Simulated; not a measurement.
System: KI, space group P6_3/mmc (No. 194) (cell built by us, not taken from a database).

Input of the run:
```
crystal:
  lattice:
    - [6.0888820102, 0.0, 0.0]
    - [-3.0444410051, 5.2731265014, 0.0]
    - [0.0, 0.0, 7.1196570644]
  atoms:
    - { symbol: K, position: [0.3333333333, 0.6666666667, 0.936567465] }
    - { symbol: K, position: [0.6666666667, 0.3333333333, 0.436567465] }
    - { symbol: I, position: [0.3333333333, 0.6666666667, 0.436567465] }
    - { symbol: I, position: [0.6666666667, 0.3333333333, 0.936567465] }
basis:
  ecutwfc: 420
kpoints:
  mp_grid: { grid: [6, 6, 4] }
hamiltonian:
  xc: pbe
scf:
  occupations: { method: fixed }
output:
  eigenvalues: true
phonons:
  method: dfpt
  dielectric: true
  rigid_motions: translations
  eigenvectors: true
```

Run as:
```bash
dft run input.yaml --threads 1 --pin off --max-ram 2048MiB --backend cpu --events-out ev --progress --plain --runs-dir out
```

How it was computed, with an electronic-structure code: harmonic phonon frequencies at the zone centre with atoms at rest in the given cell, without the long-range term of polar modes, the three translations left out, imaginary frequencies are negative; plane waves with PAW datasets, Γ-centred k mesh. Level: PBE, no spin polarisation.

wave cutoff 420 eV; k mesh 6×6×4; occupations fixed; pressure 0 GPa; phonon method linear response.

What does the calculation give for the zone-centre optical phonon frequencies (the three acoustic modes are left out)?

No frequency is imaginary, so the structure is stable to these displacements (zone-boundary modes weren't tested here). The highest mode lies at 100.2 cm⁻¹ (without the field of polar modes). The optical modes lie at 30.6 (×2), 47.8, 92.4, 94.4 (×2), 95.0 (×2), 100.2 cm⁻¹.

```tsv
frequency (cm⁻¹)
30.6
30.6
47.8
92.4
94.4
94.4
95.0
95.0
100.2
```

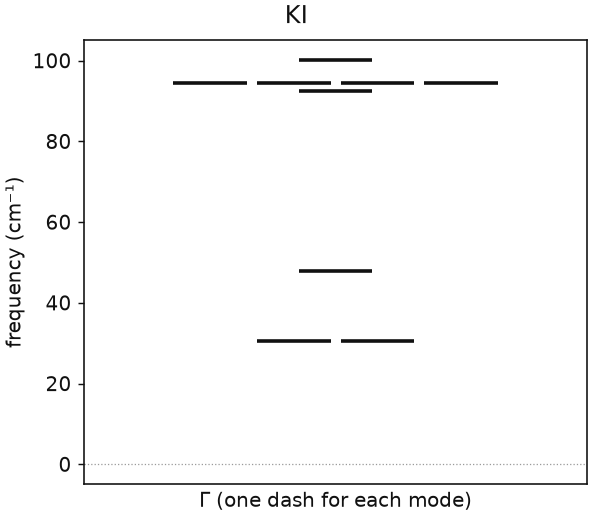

Limits of the calculation: symmetry narrowed by fft grid.

The PBE phonon run behind this took 3.1 min (wall time) on one thread of Intel Xeon 6975P-C (Granite Rapids), with a peak memory of 1.7 GiB. The host was shared with other jobs. The program was a development build.
